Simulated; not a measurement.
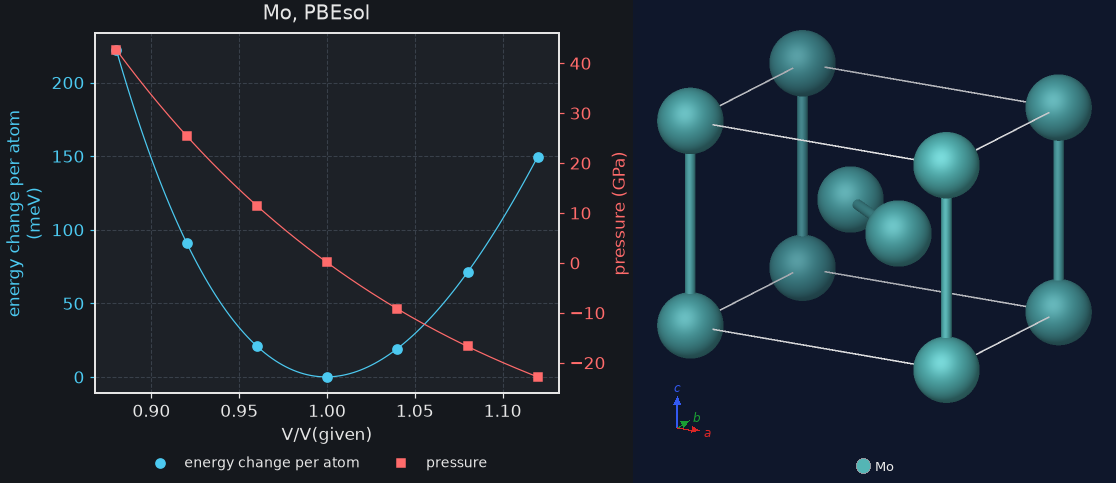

The plot gives the computed energy change per atom and pressure against V/V(given) for Mo, space group P6/mmm (No. 191). The conventional cell is drawn beside the plot.

Structure:
```
CELL_PARAMETERS angstrom
4.62044 0.00000 0.00000
-2.31022 4.00142 0.00000
0.00000 0.00000 2.53585
ATOMIC_POSITIONS crystal
Mo 0.00000 0.00000 0.00000
Mo 0.33333 0.66667 0.50000
Mo 0.66667 0.33333 0.50000
```

Calculation: plane-wave DFT, scalar-relativistic PAW made under PBE with cores redone for the functional, no dispersion; the given relaxed cell is scaled uniformly, energy at zero smearing counts from the unscaled cell, pressure at the given Fermi-Dirac smearing is positive in compression. Level: PBEsol, no spin polarisation.

wave cutoff 420 eV; smearing width 0.1 eV; k mesh 9×9×14.

V(given) is 15.63 Å³/atom.

> Give the fitted equation-of-state parameters.

A third-order Birch–Murnaghan fit gives V0 = 15.62 Å³/atom, B0 = 257 GPa and B′ = 4.1.

> Read off the course of the pressure.

It falls from 42.69 GPa at V/V(given) 0.88 to −22.86 GPa at 1.12, and changes sign near 1.00.

Time and hardware: 7 timed runs behind this (PBEsol equation of state; inputs of 3 atoms) took 3.2 to 4.9 s of wall time each (median 3.4 s), on 2 threads (processor not recorded). The program was a development build.
